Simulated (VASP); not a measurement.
**Geometry relaxation, with input and output: AlN**

System: AlN (Fm-3m, 2 atoms in the cell).
Method: DFT, plane waves, PAW, settings varied from a PBE run (VASP 6.6.1).

The structure was built on a prototype by a generator.

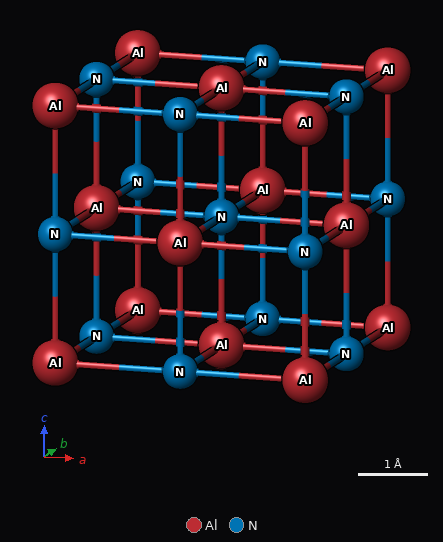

The input geometry (ball-and-stick view of the cell 4 times as large as that of the calculation, set on its symmetry axes, seen slightly off an axis). Near neighbours in the crystal (not all of them lie inside the picture): Al has 6 N at 1.92 Å; N has 6 Al at 1.92 Å.

What the run reported

| quantity | value |
| --- | --- |
| outcome | refused by the program |
| space group (tolerance 0.01 Å) | Fm-3m (225) |
| hardware | 1 CPU thread, shared host |

Diagnosis

Settings noted for this run: IVDW = 20; GGA = RE; METAGGA = null; ALGO = Normal. The program refused the input: “vdw_forces_TS: ERROR unsupported xc-functional: please define parameter VDW_SR for this functional ----> I REFUSE TO CONTINUE WITH THIS SICK JOB ... BYE!!! <----”

INCAR
```
ENCUT = 600.000000
SIGMA = 0.020000
EDIFF = 1.00e-07
EDIFFG = -5.00e-03
PREC = Accurate
IBRION = 2
ISIF = 3
ISMEAR = -1
NBANDS = 11
NELM = 120
NSW = 40
LASPH = .TRUE.
LCHARG = .FALSE.
LWAVE = .FALSE.
LREAL = .FALSE.
IVDW = 20
GGA = RE
ALGO = Normal
```

KPOINTS
```
KPOINTS created by Atomic Simulation Environment
0
Gamma
10 10 10
0 0 0
```

POSCAR
```
Al N
 1.0000000000000000
     0.0000000000000000    1.9166909999999999    1.9166909999999999
     1.9166909999999999    0.0000000000000000    1.9166909999999999
     1.9166909999999999    1.9166909999999999    0.0000000000000000
 Al  N
   1   1
Cartesian
  0.0000000000000000  0.0000000000000000  0.0000000000000000
  1.9166909999999999  1.9166909999999999  1.9166909999999999
```

Run as:
```bash
mpirun -np 1 vasp_std
```

The VASP run behind this (2 atoms in its input) lasted 1.2 s of wall time on one MPI rank of Intel Xeon Platinum 8488C. The machine was shared with other jobs.
